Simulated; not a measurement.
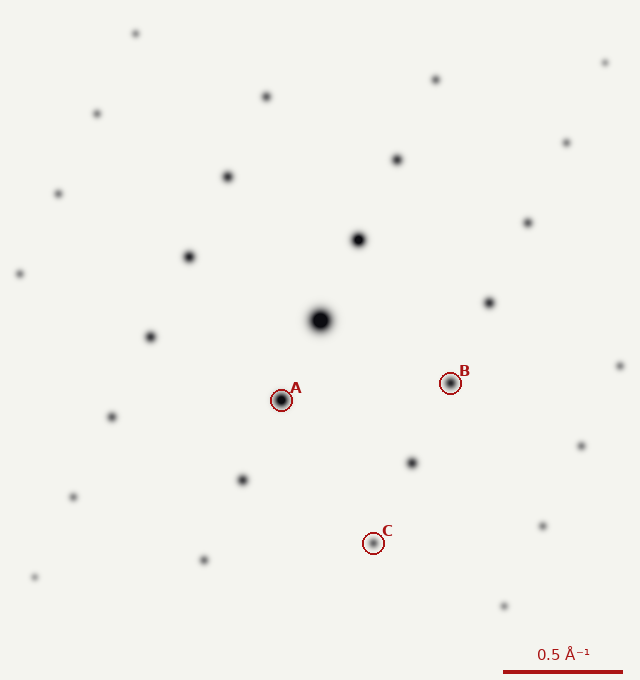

Simulated selected-area electron diffraction pattern (100 kV, kinematic approximation, thin crystal, B = 0.5 Å² for all atoms). The zone axis points towards the electron source and the pattern is seen from the source side.

Sc, space group Fm-3m (No. 225), a = 4.62 Å. Structure: the input geometry of an electronic-structure calculation (not necessarily at equilibrium); the starting structure was generated, so it need not be a known form of this composition.

```
Sc
1.0
     4.61872    0.00000    0.00000
     0.00000    4.61872    0.00000
     0.00000    0.00000    4.61872
Sc
4
Cartesian
  0.0000 0.0000 0.0000
  0.0000 2.3094 2.3094
  2.3094 0.0000 2.3094
  2.3094 2.3094 0.0000
```

Spot A is indexed -1 1 1 and spot B 0 -2 2.

### Give hkl for C.

C = 2A + B = -2 0 4 (d = 1.033 Å).

### Which zone axis is this?

The cross product of A and B is parallel to [211]; every spot obeys hu + kv + lw = 0.

### What are the spacings of A and B and the angle between them?

d(A) = 2.667 Å, d(B) = 1.633 Å, and the angle is 90.0°.

The PBE single point behind this took 9.6 s of wall time on 2 threads (processor not recorded). The program was a development build.
